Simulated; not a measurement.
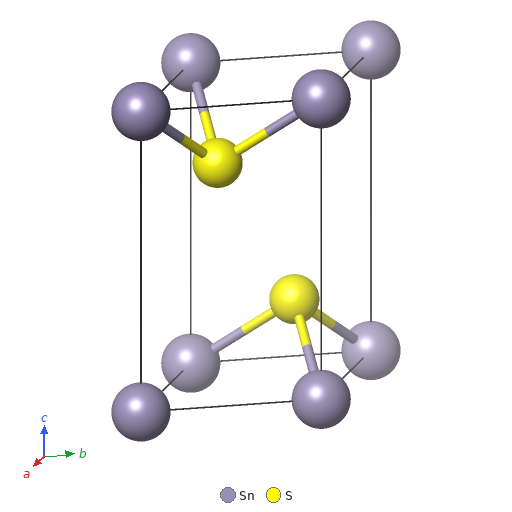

System: SnS₂, space group P-3m1 (No. 164) (cell built by us, not taken from a database). The picture shows the cell.

Starting cell:
```yaml
crystal:
  lattice:
    - [3.66075, 0.00000, 0.00000]
    - [-1.83038, 3.17031, 0.00000]
    - [0.00000, 0.00000, 6.14063]
  atoms:
    - { symbol: Sn, position: [0.00000, 0.00000, 0.00000] }
    - { symbol: S, position: [0.33333, 0.66667, 0.23902] }
    - { symbol: S, position: [0.66667, 0.33333, 0.76098] }
```

Calculation: Born effective charges by linear response at the zone centre, in units of the proton charge, Cartesian axes of the given cell; DFT, r2SCAN, plane waves, PAW. Level: r2SCAN, no spin polarisation.

- periodic directions: 3
- potentials: PAW
- wave cutoff: 500 eV
- k mesh: 6×6×4

Predict the mean Born effective charge of each atom. The cases: Sn; S 1; S 2.

The largest in size is that of Sn, 3.80 e, and the charges add up to 0.00 e. Sn is the most anisotropic: its diagonal components run from 1.64 to 4.88 e.

```tsv
atom	mean Born effective charge (e)	Born charge xx (e)	Born charge zz (e)
Sn	3.8	4.878	1.644
S 1	-1.9	-2.439	-0.822
S 2	-1.9	-2.439	-0.822
```

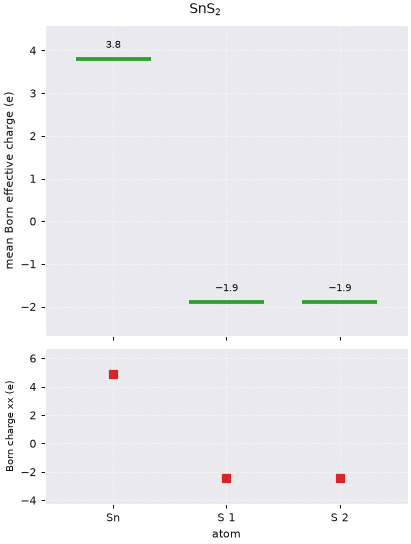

The run behind this (3 atoms in its input) took 1.8 min of wall time on 2 threads of AMD EPYC 7R13 (Zen 3), with a peak memory of 1.5 GiB. Launch command: `dft run input.yaml --threads 2 --pin off --max-ram 29491MiB --backend cpu --events-out ev --progress --plain --runs-dir out`. The host was shared, and the program was a development build.
